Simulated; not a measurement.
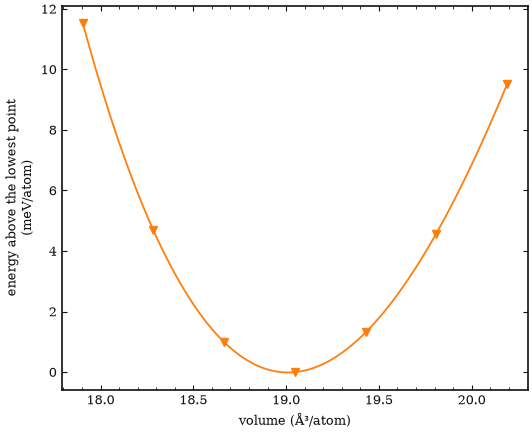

Plotted: energy above the lowest point against volume.

Computed with a development build: equation of state of a cubic crystal from periodic Kohn-Sham density functional theory without spin, third-order Birch-Murnaghan fit to the free energies; pressure corrected for the finite basis. Level: PBE.

### For which of these solids was it computed?
A. CsO₃, Pm-3m (No. 221)
B. C, Fd-3m (No. 227)
C. LaO, Fm-3m (No. 225)

A, CsO₃: energy above the lowest point from 0.0 meV/atom to 11.5 meV/atom, V0 19.01 Å³/atom, B0 49 GPa. The others give: LaO, energy above the lowest point from 0.0 meV/atom to 26.7 meV/atom, V0 17.21 Å³/atom, B0 125 GPa; C, energy above the lowest point from 0.0 meV/atom to 30.1 meV/atom, V0 5.695 Å³/atom, B0 433 GPa.

For CsO₃, limits of the calculation: cubic model structure, not the ambient form.

For LaO, limits of the calculation: modest k-mesh, values are not fully converged in k.
